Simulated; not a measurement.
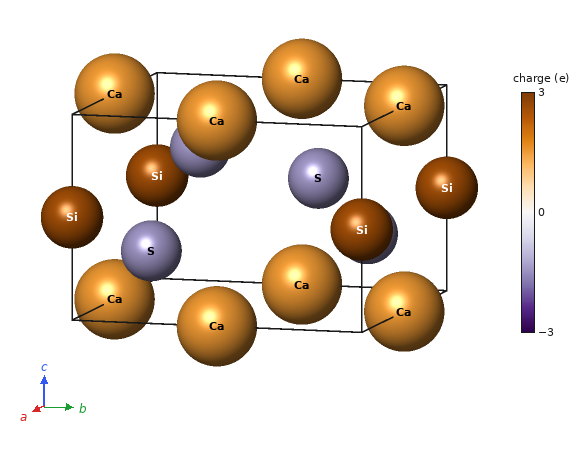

The image is a spheres-only drawing of a crystal, viewed slightly off an axis. Lines trace the edges of the simulation cell. The atoms of this Ca₂SiS₄ cell are coloured by their Bader charge.

Run with DFT r2SCAN, scalar-relativistic, plane waves, PAW and these settings: E_cut = 500 eV, a 4×4×6 k-point mesh, Gaussian smearing of 0.02 eV, no spin polarisation.

Q: Interpret the colouring.

A: Most positive: Si; most negative: S. Charges: about Ca +1.6 e; Si +2.6 e; S -1.4 e.

Source of the structure: a structure type filled with these elements by a generator (whether the compound takes this form wasn't checked). Earlier steps of the study, as a rule a relaxation of our own, may have changed the cell and positions, so they can lie some per cent off the listed ones. It went into a calculation with the program.

Timing: the r2SCAN single point behind this (7 atoms in its input) took 6.2 min (wall time) on one thread of Intel Xeon at 2.5 GHz (Skylake/Cascade Lake), with a peak memory of 1.2 GiB. The host was shared, so the time is rough. The program was a development build.
